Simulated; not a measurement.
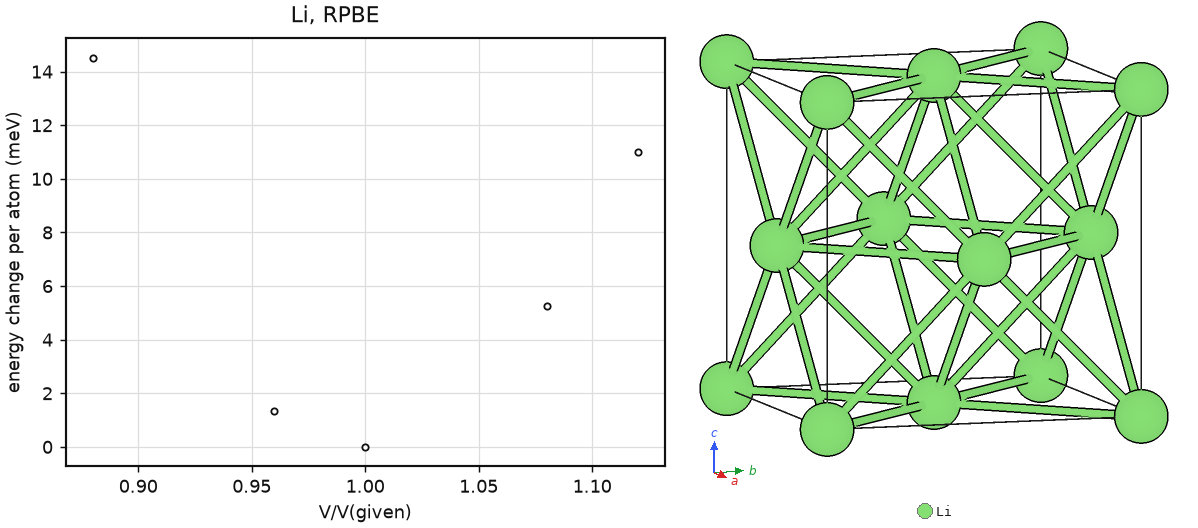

Plotted: energy change per atom against V/V(given) for Li, space group Fm-3m (No. 225). The conventional cell is drawn beside the plot.

Cell as given: a = 3.099 Å, b = 3.099 Å, c = 3.099 Å, α = 60.00°, β = 60.00°, γ = 60.00°; 1 atom.

Computed with an electronic-structure code: plane-wave DFT, scalar-relativistic PAW made under PBE with cores redone for the functional, no dispersion; the given relaxed cell is scaled uniformly, energy at zero smearing counts from the unscaled cell, pressure at the given Fermi-Dirac smearing is positive in compression. Level: RPBE, no spin polarisation.

```csv
setting,value
wave cutoff,420 eV
smearing width,0.1 eV
k mesh,14×14×14
```

V(given) is 21.04 Å³/atom.

The points at V/V(given) 0.92 and 1.04 are left out of the plot. What values does the calculation give there?

```
V/V(given)  energy change per atom (meV)
      0.92                          5.95
      1.04                          1.45
```

Run times: 7 timed runs behind this (RPBE equation of state) took 0.47 to 0.66 s of wall time each (median 0.58 s), on 2 threads of Arm Neoverse V2. The hosts were shared, and the program was a development build.
